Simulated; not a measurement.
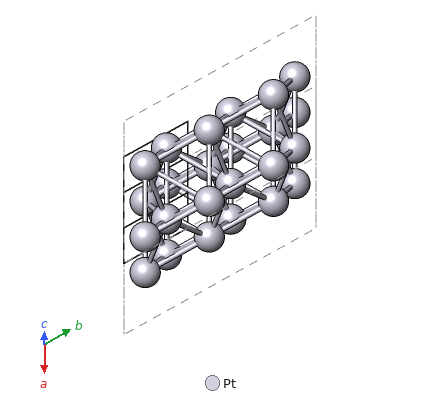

The structure, seen along [102]; the drawing may span several cells.

Given this structure, the input geometry of an electronic-structure calculation (not necessarily at equilibrium); the starting structure was generated, so it need not be a known form of this composition, written in its standard cell:

```cif
data_structure
_symmetry_space_group_name_H-M 'P6_3/mmc'
_symmetry_Int_Tables_number 194
_cell_length_a 2.7150
_cell_length_b 2.7150
_cell_length_c 4.6571
_cell_angle_alpha 90.000
_cell_angle_beta 90.000
_cell_angle_gamma 120.000
_cell_volume 29.73
loop_
_atom_site_label
_atom_site_type_symbol
_atom_site_symmetry_multiplicity
_atom_site_Wyckoff_symbol
_atom_site_fract_x
_atom_site_fract_y
_atom_site_fract_z
_atom_site_occupancy
Pt1 Pt 2 c 0.33333 0.66667 0.25000 1
```

Predict the [102] zone-axis pattern (80 kV, kinematic, B = 1 Å²).

Answer. The spots form a rectangular net whose two shortest vectors correspond to d = 2.35 Å and 1.30 Å, 90.0° apart. They are 0 -1 0 and -2 1 1 (itself extinct). The pattern has symmetry 2mm. A glide plane extinguishes reflections such as 2 -1 -1, 2 -4 -1.

Strongest reflections with d > 0.80 Å, one of each family (|F|² from tabulated Gaussian fits of the electron scattering factors, times a small damping for the curvature of the Ewald sphere):

```csv
hkl,d (Å),I (strongest = 100)
0 1 0,2.351,100
2 0 -1,1.140,61
2 1 -1,0.873,24
0 2 0,1.176,22
```

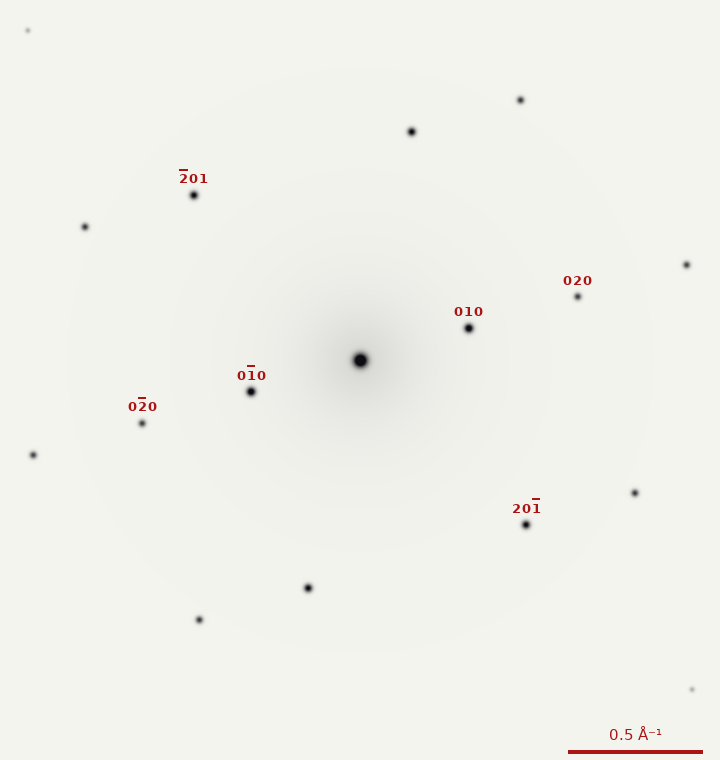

Calculated pattern, seen from the source side with [102] pointing towards the source.

The run behind this (2 atoms in its input) took 4.6 s (wall time) on 2 threads of Intel Xeon Platinum 8375C (Ice Lake). Command: `dft run input.yaml --threads 2 --pin off --max-ram 5120MiB --backend cpu --events-out ev --progress --plain --runs-dir out`. The host was shared, and the program was a development build.
